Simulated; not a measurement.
**Run report: Zn, single-point calculation**

System: Zn (Fm-3m, 1 atom in the cell).
Method: DFT, PBE, PAW with the program's default frozen-core files, scalar-relativistic, no spin polarisation.

Its volume is 0.61 times that of the source entry. It belongs to a series of runs on one base structure; here: volume scaled by 0.611, to set the pressure.

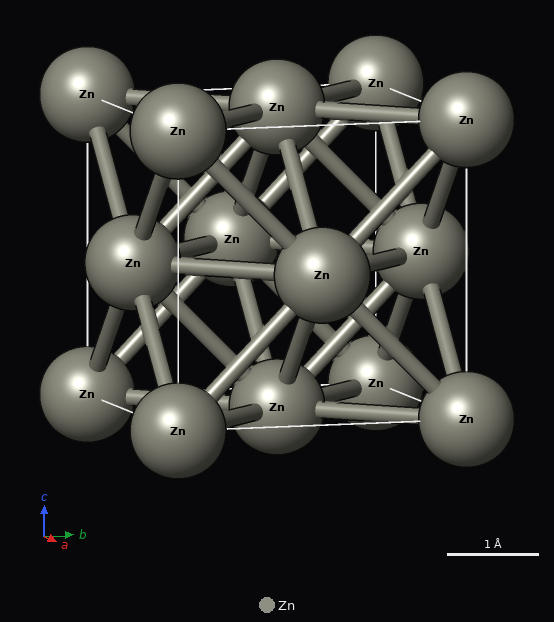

Fig. 1: The structure as given in the input (ball-and-stick view of the cell 4 times as large as that of the calculation, set on its symmetry axes, seen slightly off an axis). Near neighbours in the crystal (not all of them lie inside the picture): Zn has 12 Zn at 2.36 Å.

**The input**
```yaml
crystal:
  lattice:
    - [0.0, 1.6672454036, 1.6672454036]
    - [1.6672454036, 0.0, 1.6672454036]
    - [1.6672454036, 1.6672454036, 0.0]
  atoms:
    - { symbol: Zn, position: [0.0, 0.0, 0.0] }
kpoints:
  mp_grid: { grid: [20, 20, 20] }
scf:
  occupations: { method: fermi_dirac, width: 0.1 }
hamiltonian:
  xc: pbe
  pseudopotentials: { kind: paw }
output:
  forces: true
  stress: true
  eigenvalues: true
```

Hardware: 2 threads of Arm Neoverse V2, 24 GiB of memory available, shared host.

Launched with:
```bash
dft run input.yaml --threads 2 --pin off --max-ram 5120MiB --backend cpu --events-out ev --progress --plain --runs-dir out
```

**What the program printed**
```
Engine: dft, aarch64-unknown-linux-gnu
Pseudopotentials: kind: paw
Pseudopotential: Zn, paw, valence charge 12, recommended cutoff 420 eV (normal), Zn.paw
Functional definition: PBE
  parameter kappa = 0.804
  parameter beta = 0.06672455060314922
  exchange = pbe_x(kappa = kappa, mu = beta*pi^2/3)
  correlation = pbe_c(beta = beta)
Crystal: 1 atoms, lattice volume = 9.269 Å³
Basis set: ecut = 420 eV, 169 PW (Γ), exchange–correlation on 32×32×32 points (8 copies of the dense FFT grid, shifted against one another)
Bands: 10, of which v1, the nominal top of the filled ones, is band 6 counted from 1 (5 counted from 0)
Symmetry: 48 space group operations
Space group: Fm-3m (ITA 225), of the structure as read, at distance tolerance 2.1e-5 Å
k-points: 256 of 8000
Non-local potential: Zn, projectors of the file, l = 0: 2, l = 1: 2, l = 2: 3, l = 3: 1
PAW form: soft (Blöchl's): semilocal exchange-correlation on the pseudo side does not see the compensation charge
PAW one-centre angular grid: Zn, 590 points (default); XC on 64 Gauss nodes
Initial density: superposition of atomic densities (neutral atoms: chi_scale 0, normalization atom), corrected by the library's trained network
Initial wavefunctions: pseudopotential atomic-orbital guess
Functional: x = pbe(κ = 0.804, μ = 0.2195149727645171), c = pbe(β = 0.06672455060314922)
SCF iter   1: F=—  HF=-3317.656005 eV  |F-HF|=—  |Δ(HF+E_count)|=         —  Δρ=5.55e-3  dr2=8.43e-4  ethr=1.77e-3  ⟨swp⟩=5.1  Hψ=17383  notcnv=0
preconditioner: auto → none  [metal: Δε(μ)=0.065 eV  Ē_g=22.656 eV  σ=0.100 eV  W_gap=0.16  n_scr=0 (ndim 8)  ℏωp=42.3 eV  f_vac=0.000  D(μ)=0.23/eV (n_scr^D=0)]
SCF iter   2: F=—  HF=-3317.656386 eV  |F-HF|=—  |Δ(HF+E_count)|=   3.80e-4  Δρ=1.35e-3  dr2=9.87e-5  ethr=7.02e-6  ⟨swp⟩=2.4  Hψ=6340  notcnv=0
SCF iter   3: F=—  HF=-3317.656357 eV  |F-HF|=—  |Δ(HF+E_count)|=   2.93e-5  Δρ=1.36e-3  dr2=4.38e-5  ethr=8.22e-7  ⟨swp⟩=2.1  Hψ=4115  notcnv=0
SCF iter   4: F=—  HF=-3317.656359 eV  |F-HF|=—  |Δ(HF+E_count)|=   2.21e-6  Δρ=5.40e-4  dr2=6.88e-6  ethr=3.65e-7  ⟨swp⟩=1.2  Hψ=2778  notcnv=0
SCF iter   5: F=—  HF=-3317.656361 eV  |F-HF|=—  |Δ(HF+E_count)|=   2.64e-6  Δρ=1.09e-4  dr2=2.81e-7  ethr=5.74e-8  ⟨swp⟩=2.0  Hψ=3842  notcnv=0
SCF iter   6: F=-3317.656362 eV  HF=-3317.656362 eV  |F-HF|=3.06e-10  |Δ(HF+E_count)|=   1.36e-7  Δρ=1.11e-5  dr2=3.02e-9  ethr=8.33e-10  ⟨swp⟩=5.8  Hψ=11995  notcnv=0
SCF 1 converged in 6 iterations: F = -3317.656362 eV  dr2 = 3.02e-9
  greatest PAW one-centre occupation: 0.982 electrons in one spin orbital (limit 2), on the Zn atom at site 0 (counted from 0), in its partial waves of l = 2
```

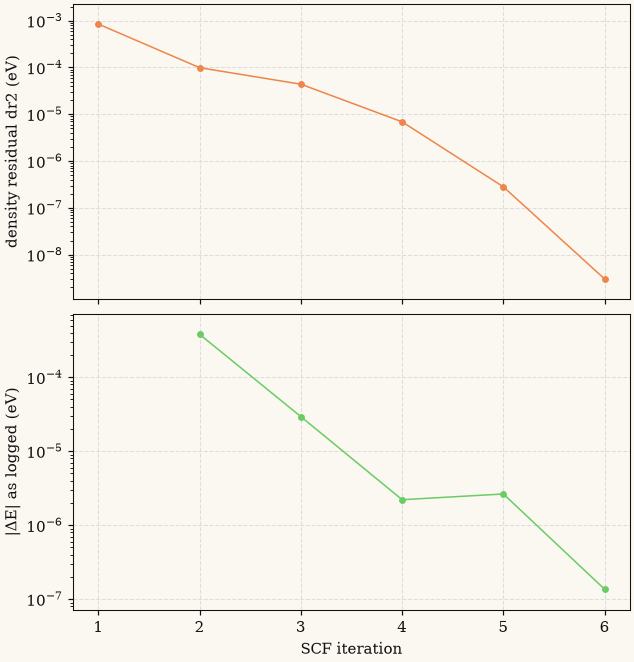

Fig. 2: Convergence of the self-consistent field: density residual dr2 and size of the energy change against the SCF iteration. The residual falls at every step.

```
SCF converged after 6 iterations
Free energy (F): -3317.656362 eV
Harris-Foulkes:  -3317.656362 eV  (|F-HF|=3.06e-10)
Internal energy: -3317.648918 eV  (E = F + TS)
E sigma→0 (E₀):  -3317.652640 eV
Entropy (-TS):   -0.007444 eV (-7.444 meV/atom)
Fermi energy:    21.111435 eV
--- Per-component energies (eV) ---
  E_band       = 142.462725
  E_kinetic    = 138.583119
  E_local      = -1190.263637  (includes V_loc(G=0)·N_el)
  E_nonlocal   = 608.157710
  E_hartree    = 514.185096
  E_xc         = -142.557257
  E_vxc        = -59.092304  (∫ρ·V_xc dr)
  E_paw        = -1820.208156  (= ΣΔE_a)
  E_vpaw       = -383.289967  (= ΣTr[D̂ρ^β])
  E_aug_tail   = -0.000412  (compensation charges beyond the density's cutoff)
  E_ewald      = -1425.545381
  E_smearing   = -0.007444  (= −TS)
  E_closure    = -0.000000  (closes the sum)
  Σ components = -3317.656362   (vs F -3317.656362, Δ=0.00e0)
--- Forces (eV/Å), atoms counted from 1 ---
  atom   1  Zn    -0.00000000    -0.00000000     0.00000000
  max |Σ_I F_I| component: 1.23e-31 eV/Å
--- Stress (GPa, compression-positive) ---
      120.302135      -0.000000       0.000000
       -0.000000     120.302135      -0.000000
       -0.000000      -0.000000     120.302135
  P = ⅓ Tr σ = 120.3021 GPa (1203.021 kbar)
--- Band table (eV; the first three rows and the last of 256) ---
  k-point 0: bands = ["5.4587", "11.0669", "11.0669", "11.0669", "11.9980", "11.9980", "42.2861", "46.0189", "46.0189", "46.0190"]
  k-point 1: bands = ["5.5659", "11.0470", "11.0871", "11.0871", "11.9904", "11.9904", "41.7565", "44.4410", "45.5891", "45.5891"]
  k-point 2: bands = ["5.8834", "10.9937", "11.1412", "11.1412", "11.9736", "11.9736", "39.6105", "43.4560", "44.8345", "44.8345"]
  k-point 255: bands = ["9.9757", "10.6368", "10.6368", "11.9928", "12.8264", "23.3998", "23.3998", "25.7000", "27.1635", "49.0099"]
```

**Summary**

- outcome: converged
- space group (tolerance 0.01 Å): Fm-3m (225)
- electrons treated: 12
- free energy: −3317.6564 eV
- Fermi energy: 21.111 eV
- pressure: 120.30 GPa
- largest force (length of the vector): under 0.001 eV/Å
- wall time: 0.88 s (CPU time 1.6 s)
- peak memory: 0.28 GiB

**Remarks**

The cell is under a pressure of 120 GPa at this level, so it is not at its volume of zero pressure.
